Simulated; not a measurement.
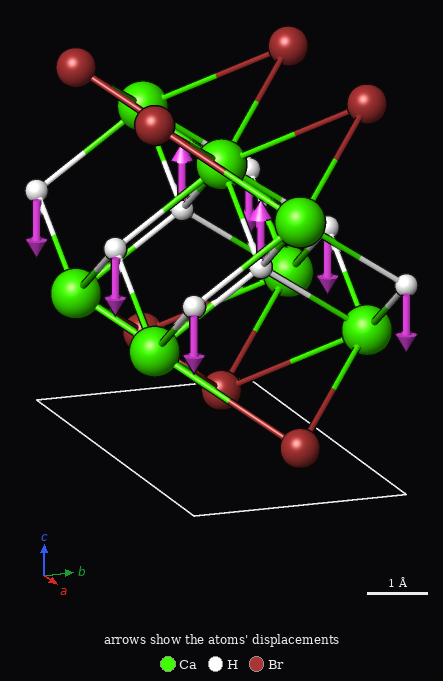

One vibrational mode of a free-standing layer of CaHBr (a generated structure) at the zone centre. The pink arrows are the displacements of the atoms (eigenvector over the root of the mass), of arbitrary overall length and sign. The picture is a ball-and-stick view of the 2 × 1 repeat of the cell, outlined in the plane, without the vacuum, seen slightly off an axis.

Computed with an electronic-structure code, DFT PBE, scalar-relativistic, plane waves, PAW. Settings: plane-wave cutoff 420 eV; k-point mesh 6 × 6 × 1; occupations fixed; no spin polarisation.

Frequencies are those without the non-analytic (LO–TO) term.

> Give the symmetry, activity and frequency of this mode.

This is the B₁g mode at 880 cm⁻¹, optical level 7 of 9, counted from below (close levels taken together), Raman-active by symmetry. The Ca and Br atoms stay at rest; all motion is along c of the drawn cell; atoms of one kind move against one another, with no net shift of their sublattice.

Time and hardware: the PBE phonon run behind this took 5.1 min (wall time) on one thread of Arm Neoverse V1, with a peak memory of 1.2 GiB. The host was shared with other jobs. The program was a development build.
